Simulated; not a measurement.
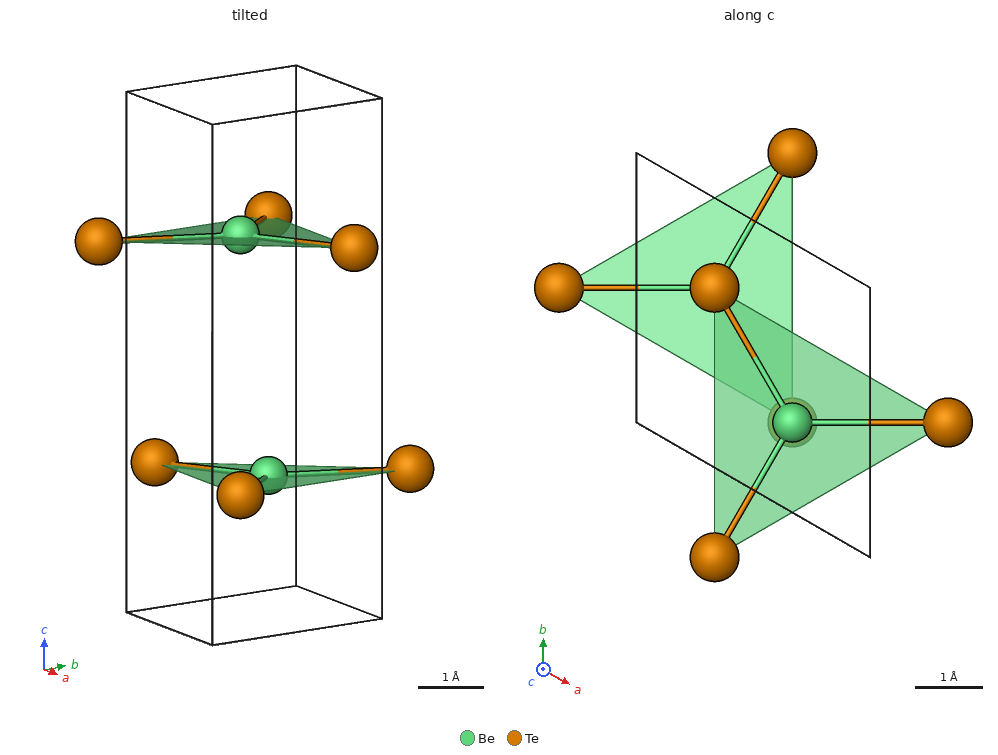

The crystal in a polyhedral representation, seen slightly off an axis and along the c axis. Atoms at the boundary of the conventional unit cell (the box) are drawn once for each face, edge or corner they touch. A few atoms beyond the faces are included.

BeTe, space group P6_3/mmc (No. 194), a = 4.031 Å, b = 4.031 Å, c = 8.144 Å, α = 90.00°, β = 90.00°, γ = 120.00°. Its origin is a structure type filled with these elements by a generator (whether the compound takes this form wasn't checked). Earlier steps of the study, as a rule a relaxation of our own, may have changed the cell and positions, so they can lie some per cent off the listed ones. It went into a calculation with the program.

This one geometry was computed with an electronic-structure code (DFT, plane waves, PAW) at six levels of theory: HSE06, LDA, r2SCAN, PBE with spin-orbit coupling, PBE0 and PBE. It was relaxed beforehand with r2SCAN.

**Which level gives the highest pressure at this volume, and what does that say about its equilibrium volume?**

Highest: r2SCAN (0.0 GPa), PBE with spin-orbit coupling (0.3 GPa) and PBE (0.3 GPa), which points to the largest equilibrium volume. Lowest, with the smallest volume: LDA (-2.2 GPa). Levels within 0.5 GPa of each other can't be told apart.

**How does the band gap change with the level of theory?**

LDA: a gap of 2.45 eV, indirect; PBE with spin-orbit coupling: a gap of 2.55 eV, indirect; PBE: a gap of 2.55 eV, indirect; r2SCAN: a gap of 3.01 eV, indirect; HSE06: a gap of 3.35 eV, indirect; PBE0: a gap of 4.02 eV, indirect.

**Collect the results in a table.**

| level | cutoff (eV) | k-mesh of the run's cell | gap (eV) | pressure (GPa) |
| --- | --- | --- | --- | --- |
| HSE06 | 420 | 6×6×2 | 3.35 | -0.4 |
| LDA | 420 | 12×12×4 | 2.45 | -2.2 |
| r2SCAN | 500 | 12×12×4 | 3.01 | 0.0 |
| PBE with spin-orbit coupling | 420 | 12×12×4 | 2.55 | 0.3 |
| PBE0 | 420 | 6×6×2 | 4.02 | -0.4 |
| PBE | 420 | 12×12×4 | 2.55 | 0.3 |

Gaps are taken on the k-mesh, the band path or extra points of each run.

Run times: 6 timed runs behind this (inputs of 4 atoms) took 9.7 s to 3.4 min of wall time each (median 33 s), on 2 threads of AMD EPYC (Zen 3). For example: LDA single point, 9.7 s; PBE band structure, 11 s; r2SCAN single point, 16 s; PBE0 single point, 3.3 min; HSE06 single point, 3.4 min. Launch command: `dft run input.yaml --threads 2 --pin off --max-ram 2211MiB --backend cpu --events-out ev --progress --plain --runs-dir out`. Each time covers all that its run computed. The hosts were shared with other jobs. The program was a development build.
